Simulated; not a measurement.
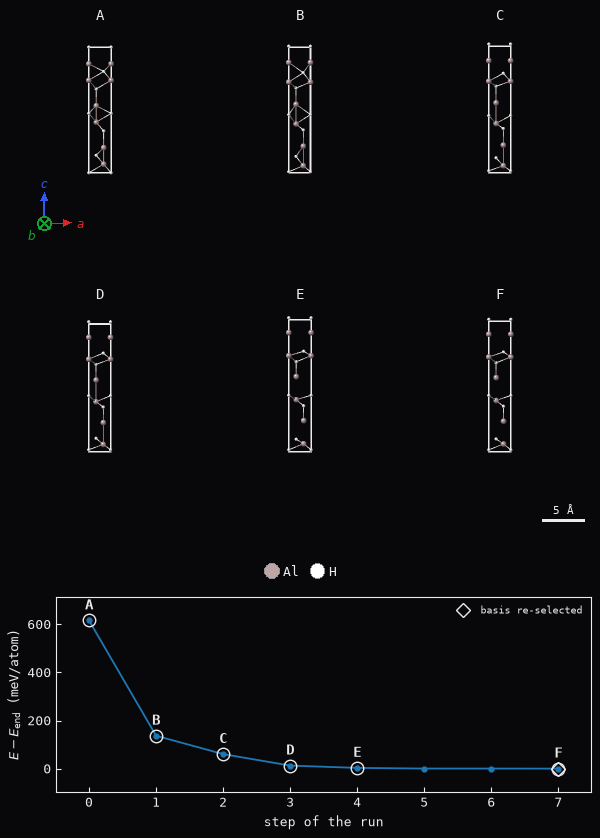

Frames of a relaxation of crystalline AlH (a generated structure, set up in R3m) (coarse preliminary run), marked on the history of the run. Style: ball-and-stick. Shown: the conventional cell (3 times the calculation's cell), along the b axis. Lengths and directions refer to the drawn axes.

These are results of an electronic-structure code, DFT PBE, scalar-relativistic, plane waves, PAW, not measurements. Set-up: plane-wave cutoff 420 eV; k-point mesh 6 × 6 × 6; occupations gaussian; smearing width 0.1 eV; no spin polarisation; cell and atoms relaxed; force threshold 0.04 eV/Å; at most 70 steps.

### What happens along the run?

The energy falls by 616 meV per atom in 6 accepted moves (7 points after the start). The largest force component goes from 8.6 to 0.0087 eV/Å. Pressure: 16.38 GPa at the start and −0.03 GPa at the end. The SCF was repeated once at an unchanged geometry on a basis and grid sized afresh for the cell, which shifted the energy by 0.2 meV per atom at most. The atom that moves furthest relative to the cell is an H atom (0.65 Å along −c). Largest moves by element: H 0.65 Å, Al 0.55 Å. Cell: a = b 3.134 → 3.098 Å (−1.2 %), c 15.309 → 15.885 Å (+3.8 %). Volume +1.3 %. Among the contacts that change: Al–Al 2.001 → 2.780 Å, Al–H 2.037 → 2.813 Å, Al–H 2.037 → 1.799 Å, Al–H 2.100 → 1.889 Å. Near contacts open: Al–Al (2.00 → 2.78 Å). The space group stays R3m (No. 160). Energy changes below include the shifts from bases selected anew. From step 0 to 1: Al atoms move most (0.20 Å), volume −5.8 %, energy −479 meV per atom. From step 1 to 2: an H atom moves most (0.20 Å), volume +1.7 %, energy −76.3 meV per atom. From step 2 to 3: an H atom moves most (0.20 Å), volume +0.5 %, energy −47.7 meV per atom. From step 3 to 4: an H atom moves most (0.17 Å), volume +8.7 %, energy −9.6 meV per atom. From step 4 to 7: an H atom moves most (0.06 Å), volume −3.1 %, energy −3.0 meV per atom.

| step | E − E(0), meV/atom | largest force component, eV/Å | pressure, GPa | volume, Å³/atom | note |
| --- | --- | --- | --- | --- | --- |
| 0 | 0.00 | 8.6016 | 16.38 | 10.855 |  |
| 1 | -479.15 | 2.0292 | 5.55 | 10.230 |  |
| 2 | -555.50 | 1.2865 | 2.67 | 10.399 |  |
| 3 | -603.22 | 0.5307 | 2.38 | 10.452 |  |
| 4 | -612.83 | 0.0724 | -1.47 | 11.358 |  |
| 5 | -615.54 | 0.0500 | 0.27 | 10.947 |  |
| 6 | -615.61 | 0.0081 | -0.06 | 11.000 |  |
| 7 | -615.83 | 0.0087 | -0.03 | 11.000 | same geometry, new basis |

Timing: the PBE cell relaxation behind this (4 atoms in its input) took 13 s (wall time) on one thread of Arm Neoverse V1, with a peak memory of 0.29 GiB. Command: `dft run input.yaml --threads 1 --pin off --max-ram 2560MiB --backend cpu --events-out ev --progress --plain --runs-dir out`. The host was shared, so the time is rough. The program was a development build.
